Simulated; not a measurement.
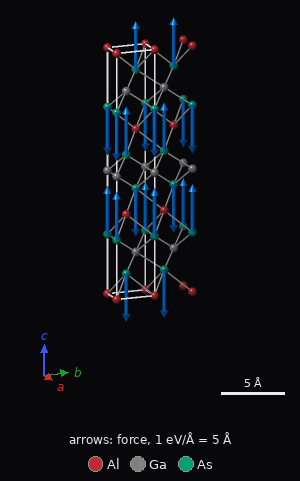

Starting geometry of crystalline AlGaAs₂ (built on the LiGaO2-166 type type) with the computed forces as blue arrows. A ball-and-stick model of the conventional cell (3 times the calculation's cell), repeated 1 × 2 × 1 with one cell outlined, seen slightly off an axis. Lengths and directions refer to the drawn axes.

The calculation used DFT, PBEsol, plane waves, PAW. (plane-wave cutoff 420 eV; k-point mesh 6 × 6 × 6; occupations fermi dirac; smearing width 0.03 eV; no spin polarisation; cell and atoms relaxed; force threshold 0.01 eV/Å; at most 120 steps)

What follows when this structure is relaxed?

It isn't relaxed: the largest force vector, on As atoms, is 0.78 eV/Å. The atoms end up moving mostly along the starting forces (cosine between the two patterns 1.00). After 5 accepted moves (6 points after the start) the energy has fallen by 238 meV per atom. The largest force component goes from 0.78 to 0.0026 eV/Å. The pressure goes from −10.47 to 0.00 GPa. The SCF was repeated once at an unchanged geometry on a basis and grid sized afresh for the cell, which shifted the energy by 0.6 meV per atom at most. The largest moves relative to the cell, 0.20 Å, are those of As atoms. Ga and Al stay in place. Cell: a = b 3.992 → 3.651 Å (−8.5 %), c 19.828 → 19.184 Å (−3.2 %). Volume −19.1 %. Some distances before and after: Al–As 2.938 → 2.622 Å, As–Ga 2.741 → 2.670 Å. Bond angles that change, for instance: Ga–As–Ga 93.5° → 86.3°, As–Ga–As 86.5° → 93.7°, As–Ga–As 93.5° → 86.3°. The space group stays R-3m (No. 166).

Time and hardware: the PBEsol relaxation behind this (4 atoms in its input) took 9.3 s on 2 threads of AMD EPYC 7R13 (Zen 3), with a peak memory of 0.64 GiB. Launch command: `dft run input.yaml --threads 2 --pin off --max-ram 20275MiB --backend cpu --events-out ev --progress --plain --runs-dir out`. The host was shared, and the program was a development build.
